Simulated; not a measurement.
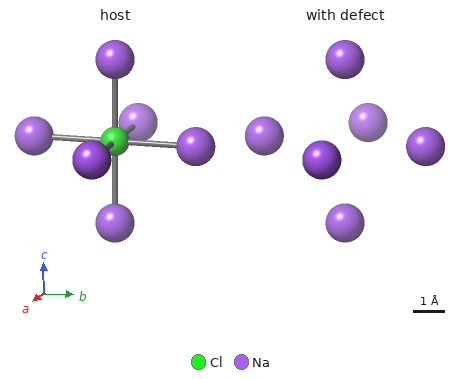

Left: perfect NaCl. Right: the same region with one point defect, after relaxing the atoms in a supercell of 64 sites. The picture is a ball-and-stick view of the atoms within 3.8 Å of one point, seen slightly off an axis.

All numbers below come from DFT, PBEsol, PAW, plane waves. Settings: plane-wave cutoff 420 eV; k-point mesh 1 × 1 × 1; mesh shifted by (0.25, 0.25, 0.25); collinear spin. Fermi-Dirac smearing of 0.01 eV. The axes drawn are those of the host's conventional cell.

**What kind of defect was made?**

A chlorine atom is taken out (a vacancy).

The charge state of the cell is 0.

**What does the relaxation do around it?**

Around the empty Cl site the host had 6 Na at 2.80 Å; after relaxation the nearest atoms are 6 Na at 2.80 Å. The cell's net moment is 1.00 μB.

Time and hardware: the PBEsol relaxation behind this (63 atoms in its input) needed 5.7 s of wall time on one NVIDIA GB300 GPU, with 8 threads of Arm Neoverse V2. The machine was shared, and the program was a development build.
